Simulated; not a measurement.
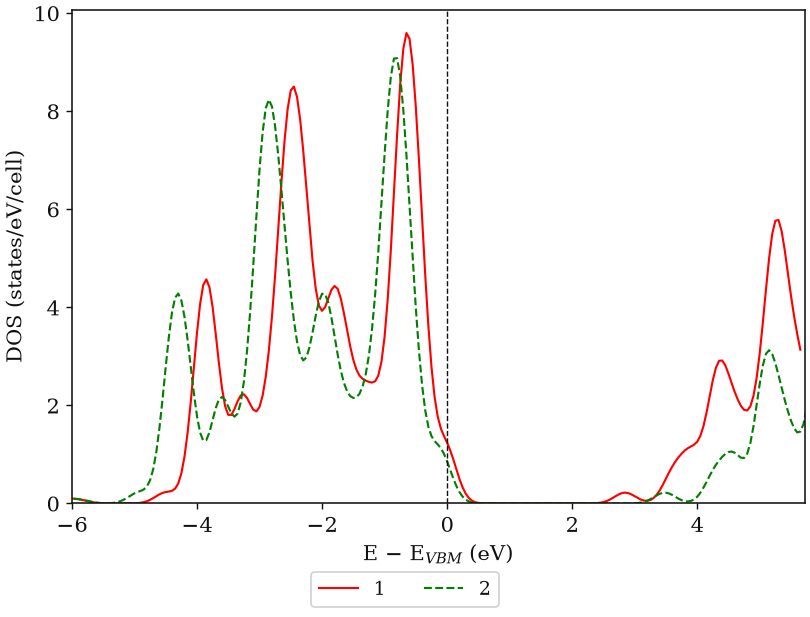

Total densities of states of ZrPbO₃, space group Pm-3m (No. 221), 5 atoms in the cell, cubic perovskite type, by two methods on the same cell. The curves are built from the levels of the k mesh with Gaussians 0.4 eV wide, which also blur the band edges. Each is counted from its own valence-band top.

### Which curve is which? The methods: HSE06, r2SCAN.

1 is r2SCAN; 2 is HSE06. r2SCAN gives a gap of 2.85 eV and HSE06 gives a gap of 3.48 eV.

Settings. r2SCAN: DFT, r2SCAN, plane waves, PAW, no spin polarisation, 4×4×4 k mesh, 500 eV cutoff. HSE06: DFT, HSE06, plane waves, PAW, no spin polarisation, 4×4×4 k mesh, 420 eV cutoff.

Spin-orbit coupling is left out, which matters for Pb.

Wall times with 5 atoms in the input: r2SCAN single point, 2.5 s; HSE06 single point, 22 s. They ran on 4 threads of Arm Neoverse N1. The times give a sense of scale, and aren't a controlled comparison. The hosts were shared, and the program was a development build.
